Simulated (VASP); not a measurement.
# Run report: InGa$_{3}$N$_{4}$, dielectric calculation (part 2 of 2)

The same run, continued: InGa$_{3}$N$_{4}$ (8 atoms in the cell); Kohn-Sham DFT of a periodic cell, PBEsol, VASP PAW PBE potentials, recommended, no spin polarisation (VASP 6.6.1); cutoff 600 eV, 12×8×6 k-mesh, Gaussian smearing of 0.03 eV. The structure was built on a prototype by a generator; it need not be a known phase.

Geometry of the input (Å; fractional positions):
```
-3.2592  0.0000  0.0000
0.0000  0.0056  -5.3190
0.0000  -5.6835  0.0060
In 0.5000  0.9999  0.1645
Ga 0.0000  0.0030  0.6665
Ga 0.0000  0.4988  0.3397
Ga 0.5000  0.5008  0.8274
N  0.5000  0.5957  0.1648
N  0.0000  0.6310  0.6679
N  0.0000  0.1381  0.3567
N  0.5000  0.1327  0.8126
```

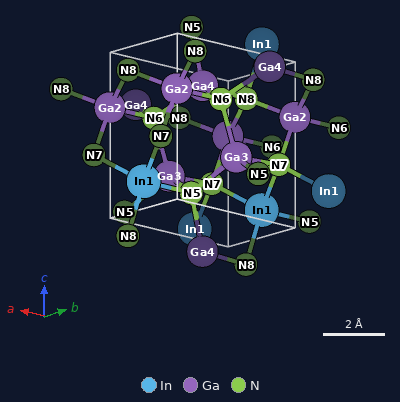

*The structure (ball-and-stick view of the cell of the calculation, set on other vectors, seen at an oblique angle; neighbours outside the cell are drawn fainter; atoms are numbered from 1 in the order of the input). An atom can appear more than once, as a periodic image.*

## Parts of OUTCAR, continued
```
 k-point     2 :       0.1250    0.0625    0.0833
  band No.  band energies     occupation
      1      -9.8657      2.00000
      2      -9.3416      2.00000
      3      -9.3168      2.00000
      4      -9.1117      2.00000
      5      -7.7681      2.00000
      6      -7.7654      2.00000
      7      -7.7348      2.00000
      8      -7.7162      2.00000
      9      -7.6856      2.00000
     10      -7.6331      2.00000
     11      -7.6256      2.00000
     12      -7.6106      2.00000
     13      -7.5491      2.00000
     14      -7.5322      2.00000
     15      -7.5187      2.00000
     16      -7.4717      2.00000
     17      -7.4135      2.00000
     18      -7.3973      2.00000
     19      -7.2838      2.00000
     20      -7.2204      2.00000
     21      -7.1606      2.00000
     22      -6.1471      2.00000
     23      -5.9059      2.00000
     24      -5.3880      2.00000
     25      -0.9475      2.00000
     26      -0.4092      2.00000
     27       0.6037      2.00000
     28       1.6674      2.00000
     29       2.4345      2.00000
     30       3.5470      2.00000
     31       3.7020      2.00000
     32       4.0979      2.00000
     33       4.3577      2.00000
     34       4.7521      2.00000
     35       5.4606      2.00000
     36       5.5873      2.00000
     37       7.8651      0.00000
     38       9.9970      0.00000
     39      10.9196      0.00000
     40      11.4105      0.00000
     41      11.5889      0.00000
     42      13.4950      0.00000
     43      13.8126      0.00000

 k-point     3 :       0.2083    0.0625    0.0833
  band No.  band energies     occupation
      1      -9.7307      2.00000
      2      -9.3315      2.00000
      3      -9.2754      2.00000
      4      -9.1050      2.00000
      5      -7.7533      2.00000
      6      -7.7448      2.00000
      7      -7.7354      2.00000
      8      -7.6835      2.00000
      9      -7.6562      2.00000
     10      -7.6213      2.00000
     11      -7.6061      2.00000
     12      -7.5783      2.00000
     13      -7.5562      2.00000
     14      -7.5215      2.00000
     15      -7.4877      2.00000
     16      -7.4504      2.00000
     17      -7.4173      2.00000
     18      -7.3970      2.00000
     19      -7.2971      2.00000
     20      -7.2172      2.00000
     21      -7.1938      2.00000
     22      -6.0002      2.00000
     23      -5.7786      2.00000
     24      -5.3019      2.00000
     25      -0.6982      2.00000
     26      -0.1569      2.00000
     27       0.6048      2.00000
     28       1.3859      2.00000
     29       2.2126      2.00000
     30       2.8118      2.00000
     31       3.2967      2.00000
     32       3.4977      2.00000
     33       3.7346      2.00000
     34       4.2812      2.00000
     35       5.2598      2.00000
     36       5.3636      2.00000
     37       8.5966      0.00000
     38      10.6639      0.00000
     39      11.0551      0.00000
     40      11.8147      0.00000
     41      12.4805      0.00000
     42      13.2183      0.00000
     43      13.5283      0.00000

 k-point     4 :       0.2917    0.0625    0.0833
  band No.  band energies     occupation
      1      -9.5911      2.00000
      2      -9.3177      2.00000
      3      -9.2303      2.00000
      4      -9.1029      2.00000
      5      -7.7620      2.00000
      6      -7.7300      2.00000
      7      -7.7110      2.00000
      8      -7.6608      2.00000
      9      -7.6262      2.00000
     10      -7.6113      2.00000
     11      -7.5898      2.00000
     12      -7.5702      2.00000
     13      -7.5513      2.00000
     14      -7.4680      2.00000
     15      -7.4393      2.00000
     16      -7.4275      2.00000
     17      -7.4209      2.00000
     18      -7.3841      2.00000
     19      -7.2712      2.00000
     20      -7.2444      2.00000
     21      -7.1328      2.00000
     22      -5.8446      2.00000
     23      -5.6154      2.00000
     24      -5.2591      2.00000
     25      -0.3994      2.00000
     26       0.1368      2.00000
     27       0.5073      2.00000
     28       0.9208      2.00000
     29       1.9651      2.00000
     30       2.4648      2.00000
     31       2.5978      2.00000
     32       3.2020      2.00000
     33       3.2276      2.00000
     34       3.7648      2.00000
     35       4.9621      2.00000
     36       5.0005      2.00000
     37       9.3305      0.00000
     38      10.7809      0.00000
     39      11.3635      0.00000
     40      12.2485      0.00000
     41      12.7761      0.00000
     42      12.8948      0.00000
     43      13.3805      0.00000

 k-point     5 :       0.3750    0.0625    0.0833
  band No.  band energies     occupation
      1      -9.5061      2.00000
      2      -9.2816      2.00000
      3      -9.1939      2.00000
      4      -9.1097      2.00000
      5      -7.7626      2.00000
      6      -7.7289      2.00000
      7      -7.6881      2.00000
      8      -7.6542      2.00000
      9      -7.6186      2.00000
     10      -7.6080      2.00000
     11      -7.5872      2.00000
     12      -7.5637      2.00000
     13      -7.5202      2.00000
     14      -7.4565      2.00000
     15      -7.4369      2.00000
     16      -7.4229      2.00000
     17      -7.3776      2.00000
     18      -7.3409      2.00000
     19      -7.3044      2.00000
     20      -7.1915      2.00000
     21      -6.8922      2.00000
     22      -5.8203      2.00000
     23      -5.4532      2.00000
     24      -5.2468      2.00000
     25      -0.2735      2.00000
     26       0.1349      2.00000
     27       0.5973      2.00000
     28       0.9459      2.00000
     29       1.3706      2.00000
     30       1.8945      2.00000
     31       2.5268      2.00000
     32       2.9918      2.00000
     33       3.1844      2.00000
     34       3.2786      2.00000
     35       4.5233      2.00000
     36       4.5752      2.00000
     37      10.0486      0.00000
     38      10.8033      0.00000
     39      11.7215      0.00000
     40      12.0053      0.00000
     41      12.4763      0.00000
     42      12.8673      0.00000
     43      13.4478      0.00000

 [... the levels of 18 k-points are left out ...]

 k-point    24 :       0.4583    0.4375    0.0833
  band No.  band energies     occupation
      1      -9.4314      2.00000
      2      -9.1983      2.00000
      3      -9.1137      2.00000
      4      -9.0741      2.00000
      5      -7.7065      2.00000
      6      -7.6984      2.00000
      7      -7.6918      2.00000
      8      -7.6761      2.00000
      9      -7.6509      2.00000
     10      -7.6458      2.00000
     11      -7.5770      2.00000
     12      -7.5564      2.00000
     13      -7.5266      2.00000
     14      -7.4901      2.00000
     15      -7.4738      2.00000
     16      -7.3935      2.00000
     17      -7.3826      2.00000
     18      -7.3344      2.00000
     19      -7.3063      2.00000
     20      -7.1366      2.00000
     21      -6.2589      2.00000
     22      -5.9634      2.00000
     23      -5.8274      2.00000
     24      -5.4628      2.00000
     25      -0.4672      2.00000
     26      -0.3162      2.00000
     27      -0.0602      2.00000
     28       0.6241      2.00000
     29       1.9622      2.00000
     30       2.4546      2.00000
     31       2.5996      2.00000
     32       3.0591      2.00000
     33       3.5402      2.00000
     34       3.8904      2.00000
     35       4.0909      2.00000
     36       4.6625      2.00000
     37      10.5138      0.00000
     38      10.9325      0.00000
     39      10.9678      0.00000
     40      11.1600      0.00000
     41      12.7060      0.00000
     42      12.9137      0.00000
     43      13.2602      0.00000

 [... further k-points ...]

  FORCE on cell =-STRESS in cart. coord.  units (eV):
  Direction    XX          YY          ZZ          XY          YZ          ZX
  --------------------------------------------------------------------------------------
  -------------------------------------------------------------------------------------
  Total       -0.0062613      0.0200835      0.0338227      0.0000000     -0.0001944      0.0000000
  in kB       -0.1018182      0.3265885      0.5500084      0.0000000     -0.0031613      0.0000000
  external PRESSURE =       0.2582595 kB  Pullay stress =       0.0000000 kB

 VOLUME and BASIS-vectors are now :
 -----------------------------------------------------------------------------
  energy-cutoff  :      600.00
  volume of cell :       98.53
      direct lattice vectors                 reciprocal lattice vectors
    -3.259177578  0.000000000  0.000000000    -0.306825871  0.000000000  0.000000000
     0.000000000  0.005593356 -5.318970926     0.000000000 -0.000198237 -0.188006500
     0.000000000 -5.683479992  0.005992761     0.000000000 -0.175948734 -0.000185025

 POSITION                                       TOTAL-FORCE (eV/Angst)
 -----------------------------------------------------------------------------------
     -1.62959     -0.92951     -5.31744         0.000000      0.000694      0.001358
      0.00000     -3.78796     -0.01207         0.000000      0.000637      0.000774
      0.00000     -1.92762     -2.65094         0.000000     -0.001442     -0.001078
     -1.62959     -4.69960     -2.65862         0.000000      0.000283     -0.000975
     -1.62959     -0.93318     -3.16754         0.000000     -0.001411      0.000339
      0.00000     -3.79246     -3.35235         0.000000      0.000987      0.000826
      0.00000     -2.02654     -0.73264         0.000000      0.000785      0.000324
     -1.62959     -4.61747     -0.70083         0.000000     -0.000534     -0.001567
 -----------------------------------------------------------------------------------
    total drift:                               -0.000000     -0.000334      0.000739

  FREE ENERGIE OF THE ION-ELECTRON SYSTEM (eV)
  ---------------------------------------------------
  free  energy   TOTEN  =       -50.6493242124 eV

  energy  without entropy=      -50.6493242124  energy(sigma->0) =      -50.64932421

 HEAD OF MICROSCOPIC STATIC DIELECTRIC TENSOR (INDEPENDENT PARTICLE, excluding Hartree and local field effects)
 ------------------------------------------------------
           6.676392     0.000000     0.000000
           0.000000     6.725314    -0.001792
           0.000000    -0.001571     6.863120
 ------------------------------------------------------

 Free energy of the ion-electron system (eV)
  ---------------------------------------------------
  ---------------------------------------------------
  free energy    TOTEN  =        -1.58747560 eV

  energy without entropy =       -1.58747560

------------------------ aborting loop because EDIFF is reached ----------------------------------------

--------------------------------------- Ionic step        2  -------------------------------------------

------------------------ aborting loop because EDIFF is reached ----------------------------------------

--------------------------------------- Ionic step        3  -------------------------------------------

 Free energy of the ion-electron system (eV)
  ---------------------------------------------------
  ---------------------------------------------------
  free energy    TOTEN  =        -1.63525941 eV

  energy without entropy =       -1.63525941

------------------------ aborting loop because EDIFF is reached ----------------------------------------

 PIEZOELECTRIC TENSOR FIELD DIRECTION 3  (e Angst)
 -----------------------------------------------------------------------------
     3.05115  0.00000  0.00000           (  0.22988  0.00000  0.00000)
     0.00000  3.07962  0.05152           (  0.00000  0.23044  0.00681)
     0.00000  0.05153 -6.02326           (  0.00000  0.00681 -0.45458)

 PIEZOELECTRIC TENSOR FIELD DIRECTION 3  (C/m^2)
 -----------------------------------------------------------------------------
     0.49616  0.00000  0.00000
     0.00000  0.50079  0.00838
     0.00000  0.00838 -0.97947

 MACROSCOPIC STATIC DIELECTRIC TENSOR (including local field effects in DFT)
 ------------------------------------------------------
           6.468987     0.000000     0.000000
           0.000000     6.496621    -0.003497
           0.000000    -0.003311     6.650484
 ------------------------------------------------------

 PIEZOELECTRIC TENSOR (including local field effects)  for field in x, y, z        (e  Angst)
          XX          YY          ZZ          XY          YZ          ZX
  --------------------------------------------------------------------------------
  x     0.00000     0.00000     0.00000    -0.30912     0.00000     3.29621
  y    -0.22440     0.40456     0.04520     0.00000     3.28447     0.00000
  z     3.05115     3.07962    -6.02326     0.00000     0.05153     0.00000

 PIEZOELECTRIC TENSOR (including local field effects)  for field in x, y, z        (C/m^2)
          XX          YY          ZZ          XY          YZ          ZX
  --------------------------------------------------------------------------------
  x     0.00000     0.00000     0.00000    -0.05027     0.00000     0.53601
  y    -0.03649     0.06579     0.00735     0.00000     0.53410     0.00000
  z     0.49616     0.50079    -0.97947     0.00000     0.00838     0.00000

 BORN EFFECTIVE CHARGES (including local field effects) (in |e|, cummulative output)
 ---------------------------------------------------------------------------------
 ion    1
    1     2.68594     0.00000     0.00000
    2     0.00000     2.70277     0.01101
    3     0.00000     0.04330     2.95042
 ion    2
    1     2.69053     0.00000     0.00000
    2     0.00000     2.62855    -0.03173
    3     0.00000    -0.06484     2.70704
 ion    3
    1     2.67600     0.00000     0.00000
    2     0.00000     2.63949     0.08237
    3     0.00000    -0.19045     2.79449
 ion    4
    1     2.61154     0.00000     0.00000
    2     0.00000     2.69097    -0.09385
    3     0.00000     0.17810     2.78935
 ion    5
    1    -2.72829     0.00000     0.00000
    2     0.00000    -2.75216    -0.00462
    3     0.00000     0.05144    -2.61503
 ion    6
    1    -2.64443     0.00000     0.00000
    2     0.00000    -2.65782    -0.00117
    3     0.00000    -0.04884    -2.81530
 ion    7
    1    -2.54423     0.00000     0.00000
    2     0.00000    -2.72244     0.12126
    3     0.00000     0.09193    -2.93037
 ion    8
    1    -2.74707     0.00000     0.00000
    2     0.00000    -2.52936    -0.08327
    3     0.00000    -0.06065    -2.88060
```

## CONTCAR
```
InGa3N4
   1.00000000000000
    -3.2591775777000001    0.0000000000000000    0.0000000000000000
     0.0000000000000000    0.0055933562000000   -5.3189709264999996
     0.0000000000000000   -5.6834799923999997    0.0059927614000000
  In              Ga              N
     1     3     4
Direct
     0.5000000000000000    0.9998981595512220    0.1645297431168729
     0.0000000000000000    0.0030192761012984    0.6664898542801581
     0.0000000000000000    0.4987754612957715    0.3396524016567284
     0.5000000000000000    0.5007689297775002    0.8273812493729906
     0.5000000000000000    0.5957030425803183    0.1647779560448797
     0.0000000000000000    0.6310160641178726    0.6678982367679680
     0.0000000000000000    0.1381431833663669    0.3567021700913031
     0.5000000000000000    0.1326758832096431    0.8125683886690922

  0.00000000E+00  0.00000000E+00  0.00000000E+00
  0.00000000E+00  0.00000000E+00  0.00000000E+00
  0.00000000E+00  0.00000000E+00  0.00000000E+00
  0.00000000E+00  0.00000000E+00  0.00000000E+00
  0.00000000E+00  0.00000000E+00  0.00000000E+00
  0.00000000E+00  0.00000000E+00  0.00000000E+00
  0.00000000E+00  0.00000000E+00  0.00000000E+00
  0.00000000E+00  0.00000000E+00  0.00000000E+00
```

The VASP run behind this (8 atoms in its input) took 48 min on 4 MPI ranks of Intel Xeon Platinum 8488C (Sapphire Rapids). The command was `mpirun -np 4 vasp_std > vasp.out`. The host was shared with other jobs.
